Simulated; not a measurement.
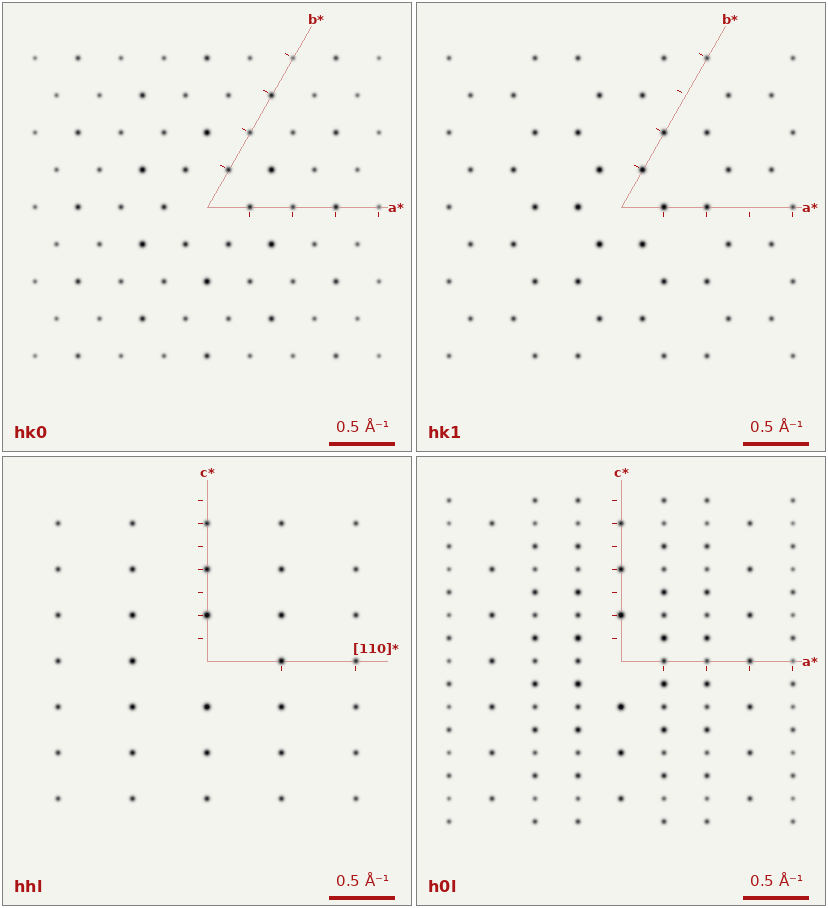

Simulated precession-type sections (X-rays; kinematic intensities, B = 0.5 Å²). The ticks mark integer indices of the conventional cell.

Read the reciprocal cell and give the direct cell.

a* = 0.336, b* = 0.336, c* = 0.179 Å⁻¹, γ* = 60°; the cell is hexagonal with a = 3.44 Å, c = 5.59 Å (hexagonal axes).

List the systematic absences.

Reflections are present only under these conditions. hkl: no condition; hk0: no condition; h0l: no condition; hhl: l = 2n; 00l: l = 2n. The lattice is primitive (P). Further gaps, such as 3 0 1, 0 3 1, 3 0 3, come from atoms on special positions, not from the group's general conditions.

Which space groups fit?

The intensities have Laue symmetry 6/mmm (the hk0 layer shows 6mm, hk1 shows 6mm). With these conditions the candidates are P6_3mc (No. 186), P-62c (No. 190), P6_3/mmc (No. 194). Diffraction geometry alone does not choose among them; the structure has P6_3/mmc. The compound is In. Structure: the input geometry of an electronic-structure calculation (not necessarily at equilibrium); the starting structure was generated, so it need not be a known form of this composition.

Run time: the calculation behind this (2 atoms in its input) took 2.6 s of wall time on 2 threads of Arm Neoverse V2. The host was shared, so the time is rough. The program was a development build.
